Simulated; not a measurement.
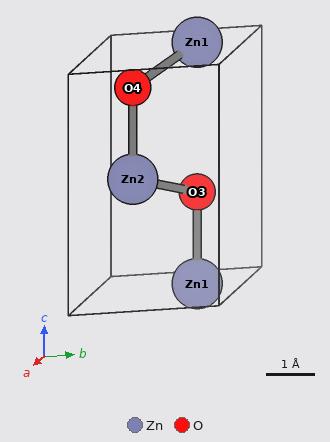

The input geometry of run 1 (ball-and-stick view of the cell of the calculation, seen slightly off an axis; atoms are numbered from 1 in the order of the input). Near neighbours in the crystal (not all of them lie inside the picture): Zn has 4 O at 1.97 to 1.98 Å; O has 4 Zn at 1.97 to 1.98 Å.

**Two runs on ZnO**

System: ZnO (4 atoms in the cell).
Method of run 1: DFT, r2SCAN, plane waves, PAW, no spin polarisation.

The structure was built on a prototype by a generator. The geometry comes from this level: r2SCAN (a point of a series of strains). Text and figures count atoms from 1; the logs count them from 0 in places.

Input file, run 1:
```yaml
crystal:
  lattice:
    - [3.2353408696, 0.0, 0.0]
    - [-1.6176704348, 2.801887383, 0.0]
    - [0.0, 0.0, 5.2109518159]
  atoms:
    - { symbol: Zn, position: [0.3333333333, 0.6666666667, -0.0023477545] }
    - { symbol: Zn, position: [0.6666666667, 0.3333333333, 0.4976522455] }
    - { symbol: O, position: [0.3333333333, 0.6666666667, 0.3773477545] }
    - { symbol: O, position: [0.6666666667, 0.3333333333, 0.8773477545] }
kpoints:
  mp_grid: { grid: [12, 12, 6] }
  band_path:
    path:
      - [0.0, 0.0, 0.0]
      - [0.5, 0.0, 0.0]
      - [0.3333333333, 0.3333333333, 0.0]
      - [0.0, 0.0, 0.5]
      - [0.5, 0.0, 0.5]
      - [0.3333333333, 0.3333333333, 0.5]
    npoints: 1
hamiltonian:
  xc: r2scan
scf:
  occupations: { method: fixed }
  n_extra_bands: 5
output:
  forces: true
  stress: true
  eigenvalues: true
```

Command:
```bash
dft run input.yaml --threads 2 --pin off --max-ram 2211MiB --backend cpu --events-out ev --progress --plain --runs-dir out
```

Hardware: 2 threads of Arm Neoverse V2, 24 GiB of memory available, shared host.

Output, shortened to warnings, some set-up lines, iterations and results (run 1):
```
Basis set: ecut = 500 eV, 1165 PW (Γ), exchange–correlation on 96×96×160 points (64 copies of the dense FFT grid, shifted against one another)
Symmetry: 12 space group operations
k-points: 76 of 864 (time reversal used)
Initial density: superposition of atomic densities (neutral atoms: chi_scale 0, normalization atom), corrected by the library's trained network
[...]
SCF iter   1: F=—  HF=-7789.832088 eV  |F-HF|=—  |Δ(HF+E_count)|=         —  Δρ=2.03e-2  dr2=9.46e-2  dr2_τ=1.00e-1  ethr=1.77e-3  ⟨swp⟩=4.9  Hψ=6787  notcnv=0  defer=216
SCF iter   2: F=—  HF=-7789.856594 eV  |F-HF|=—  |Δ(HF+E_count)|=   2.45e-2  Δρ=4.90e-3  dr2=9.20e-3  dr2_τ=6.76e-4  ethr=2.63e-4  ⟨swp⟩=2.2  Hψ=3760  notcnv=0  defer=212
SCF iter   3: F=—  HF=-7789.854009 eV  |F-HF|=—  |Δ(HF+E_count)|=   2.59e-3  Δρ=4.75e-3  dr2=5.29e-3  dr2_τ=2.13e-4  ethr=2.56e-5  ⟨swp⟩=2.0  Hψ=3044  notcnv=0  defer=224
SCF iter   4: F=—  HF=-7789.852854 eV  |F-HF|=—  |Δ(HF+E_count)|=   1.16e-3  Δρ=5.39e-4  dr2=1.10e-4  dr2_τ=2.73e-5  ethr=1.47e-5  ⟨swp⟩=3.0  Hψ=3008  notcnv=0  defer=225
SCF iter   5: F=—  HF=-7789.852924 eV  |F-HF|=—  |Δ(HF+E_count)|=   7.07e-5  Δρ=2.88e-4  dr2=2.22e-5  dr2_τ=1.97e-6  ethr=3.05e-7  ⟨swp⟩=2.5  Hψ=3067  notcnv=0  defer=141
SCF iter   6: F=—  HF=-7789.852949 eV  |F-HF|=—  |Δ(HF+E_count)|=   2.41e-5  Δρ=4.52e-5  dr2=1.19e-6  dr2_τ=1.99e-8  ethr=6.16e-8  ⟨swp⟩=2.0  Hψ=2666  notcnv=0  defer=76
SCF iter   7: F=—  HF=-7789.852949 eV  |F-HF|=—  |Δ(HF+E_count)|=   3.90e-7  Δρ=1.65e-5  dr2=1.09e-7  dr2_τ=7.79e-9  ethr=3.30e-9  ⟨swp⟩=2.1  Hψ=2885  notcnv=0  defer=76
SCF iter   8: F=-7789.852949 eV  HF=-7789.852949 eV  |F-HF|=3.97e-8  |Δ(HF+E_count)|=   2.14e-8  Δρ=1.07e-5  dr2=5.32e-8  dr2_τ=4.11e-9  ethr=2.78e-10  ⟨swp⟩=8.7  Hψ=8658  …
SCF 1 converged in 8 iterations: F = -7789.852949 eV  dr2 = 5.32e-8
NSCF: frozen V_eff on 6 k-points
SCF converged after 8 iterations
Free energy (F): -7789.852949 eV
Harris-Foulkes:  -7789.852949 eV  (|F-HF|=3.97e-8)
Internal energy: -7789.852949 eV  (E = F + TS)
E sigma→0 (E₀):  -7789.852949 eV
Fermi energy:    6.968895 eV
--- Per-component energies (eV) ---
  E_band       = 49.653961
  E_kinetic    = 612.818103
  E_local      = -4005.934544  (includes V_loc(G=0)·N_el)
  E_nonlocal   = 1342.601394
  E_hartree    = 1653.186700
  E_xc         = -392.762956
  E_vxc        = -315.765695  (∫ρ·V_xc dr)
  E_paw        = -4029.070107  (= ΣΔE_a)
  E_vpaw       = -909.579434  (= ΣTr[D̂ρ^β])
  E_aug_tail   = 0.001863  (compensation charges beyond the density's cutoff)
  E_vtau       = 19.147132  (kinetic-family band-sum trace: ∫τ·v_τ [+ j·A + Jᵃ·Aᵃ] dr)
  E_ewald      = -2970.264282
  E_core_change = -0.429119  (= ΣΔE_core)
  E_smearing   = -0.000000  (= −TS)
  E_closure    = -0.000000  (closes the sum)
  Σ components = -7789.852949   (vs F -7789.852949, Δ=0.00e0)
--- Forces (eV/Å), atoms counted from 1 ---
  atom   1  Zn    -0.00000000    -0.00000000     0.00111021
  atom   2  Zn     0.00000000     0.00000000     0.00111021
  atom   3  O      0.00000000     0.00000000    -0.00120392
  atom   4  O      0.00000000    -0.00000000    -0.00120392
  max |Σ_I F_I| component: 1.87e-4 eV/Å
--- Stress (GPa, compression-positive) ---
       -0.000865       0.000000       0.000000
        0.000000      -0.000865      -0.000000
        0.000000       0.000000       0.000357
  P = ⅓ Tr σ = -0.0005 GPa (-0.005 kbar)
```

The input of run 2 differs as follows (lines with − go, lines with + come):
```diff
-  xc: r2scan
+  xc: pbe
-  occupations: { method: fixed }
+  occupations: { method: fermi_dirac, width: 0.02 }
```

Predict how the results change.

The total energies belong to different methods, so their difference says nothing on which is more stable or more accurate. The gap on the mesh goes from 1.24 to 0.81 eV. The pressure goes from 0.00 to 6.07 GPa. The functional changes from r2SCAN to PBE. The SCF takes 6 iterations against 8. The default cutoff goes from 500 to 420 eV with the change. The plane waves at Γ go from 1165 to 941. On the same kind of shared host run 2 took about 0.4 times as long.

Output, shortened to warnings, some set-up lines, iterations and results (run 2):
```
Basis set: ecut = 420 eV, 941 PW (Γ), exchange–correlation on 48×48×72 points (8 copies of the dense FFT grid, shifted against one another)
Symmetry: 12 space group operations
k-points: 76 of 864 (time reversal used)
Initial density: superposition of atomic densities (neutral atoms: chi_scale 0, normalization atom), corrected by the library's trained network
[...]
SCF iter   1: F=—  HF=-7773.653993 eV  |F-HF|=—  |Δ(HF+E_count)|=         —  Δρ=6.76e-4  dr2=6.44e-5  ethr=1.77e-3  ⟨swp⟩=6.0  Hψ=7916  notcnv=0
SCF iter   2: F=—  HF=-7773.655278 eV  |F-HF|=—  |Δ(HF+E_count)|=   1.28e-3  Δρ=4.14e-4  dr2=2.77e-5  ethr=1.79e-7  ⟨swp⟩=2.9  Hψ=4496  notcnv=0  defer=4
SCF iter   3: F=—  HF=-7773.655357 eV  |F-HF|=—  |Δ(HF+E_count)|=   7.93e-5  Δρ=2.35e-4  dr2=1.12e-5  ethr=7.69e-8  ⟨swp⟩=2.0  Hψ=2884  notcnv=0  defer=5
SCF iter   4: F=—  HF=-7773.655394 eV  |F-HF|=—  |Δ(HF+E_count)|=   3.67e-5  Δρ=1.07e-4  dr2=2.30e-6  ethr=3.11e-8  ⟨swp⟩=2.0  Hψ=2840  notcnv=0  defer=5
SCF iter   5: F=—  HF=-7773.655403 eV  |F-HF|=—  |Δ(HF+E_count)|=   8.41e-6  Δρ=2.95e-5  dr2=2.28e-7  ethr=6.40e-9  ⟨swp⟩=2.0  Hψ=2929  notcnv=0  defer=5
SCF iter   6: F=-7773.655403 eV  HF=-7773.655403 eV  |F-HF|=3.84e-8  |Δ(HF+E_count)|=   6.11e-7  Δρ=1.47e-5  dr2=7.58e-8  ethr=2.78e-10  ⟨swp⟩=6.5  Hψ=8010  notcnv=0
SCF 1 converged in 6 iterations: F = -7773.655403 eV  dr2 = 7.58e-8
NSCF: frozen V_eff on 6 k-points
SCF converged after 6 iterations
Free energy (F): -7773.655403 eV
Harris-Foulkes:  -7773.655403 eV  (|F-HF|=3.84e-8)
Internal energy: -7773.655403 eV  (E = F + TS)
E sigma→0 (E₀):  -7773.655403 eV
Fermi energy:    7.757492 eV
--- Per-component energies (eV) ---
  E_band       = 68.826813
  E_kinetic    = 612.399083
  E_local      = -3991.604631  (includes V_loc(G=0)·N_el)
  E_nonlocal   = 1335.451504
  E_hartree    = 1641.053882
  E_xc         = -420.215795
  E_vxc        = -290.214848  (∫ρ·V_xc dr)
  E_paw        = -3980.479356  (= ΣΔE_a)
  E_vpaw       = -879.312669  (= ΣTr[D̂ρ^β])
  E_aug_tail   = 0.004192  (compensation charges beyond the density's cutoff)
  E_ewald      = -2970.264282
  E_smearing   = -0.000000  (= −TS)
  E_closure    = 0.000000  (closes the sum)
  Σ components = -7773.655403   (vs F -7773.655403, Δ=0.00e0)
--- Forces (eV/Å), atoms counted from 1 ---
  atom   1  Zn     0.00000000    -0.00000000     0.00316220
  atom   2  Zn     0.00000000     0.00000000     0.00316220
  atom   3  O     -0.00000000     0.00000000    -0.00319927
  atom   4  O     -0.00000000    -0.00000000    -0.00319927
  max |Σ_I F_I| component: 7.41e-5 eV/Å
--- Stress (GPa, compression-positive) ---
        6.021169       0.000000       0.000000
        0.000000       6.021169       0.000000
        0.000000       0.000000       6.163701
  P = ⅓ Tr σ = 6.0687 GPa (60.687 kbar)
```

The two runs side by side:

| quantity | run 1 | run 2 |
| --- | --- | --- |
| outcome | converged | converged |
| free energy per atom (eV) | −1947.4632 | −1943.4139 |
| gap on the mesh (eV) | 1.24 | 0.81 |
| pressure (GPa) | 0.00 | 6.07 |
| largest force (eV/Å) | 0.001 | 0.003 |
| SCF iterations | 8 | 6 |
| irreducible k-points | 76 | 76 |
| plane waves at Γ | 1165 | 941 |
| wall time (shared host) | 9.8 s | 4 s |

For run 2: The cell is under a pressure of 6.1 GPa at this level, so it is not at its volume of zero pressure.
